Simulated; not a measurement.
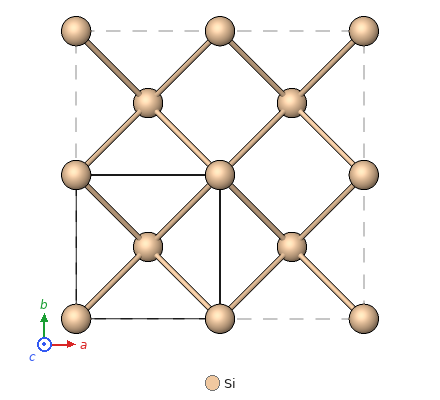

Si (Im-3m, No. 229): the input geometry of a calculation; the starting structure was generated, so it need not be a known form of this composition.

```xyz
2
Lattice="3.2038 0.0000 0.0000 0.0000 3.2038 0.0000 0.0000 0.0000 3.2038" Properties=species:S:1:pos:R:3 pbc="T T T"
Si    0.0000    0.0000    0.0000
Si    1.6019    1.6019    1.6019
```

> What will an integrated-DPC-like image along [001] show? Simulated as the projected potential of neutral atoms (B = 0.3 Å²) blurred by a 1.03 Å probe, the thin-sample limit of integrated differential phase contrast. Shot noise was added.

The columns repeat on a square net with a repeat of 2.27 Å (plane group p4mm). All columns are alike (Si). The shortest distance between visible columns is 2.27 Å in projection. Along the beam the structure repeats every 3.20 Å (by the cell; the image doesn't show it).

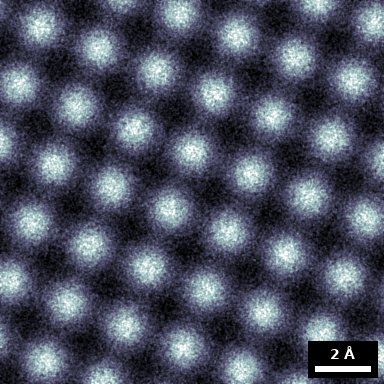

The simulated image.

Cost: the calculation behind this took 2 s of wall time on 2 threads of AMD EPYC 7R43 (Zen 3). The host was shared, so the time is rough. The program was a development build.
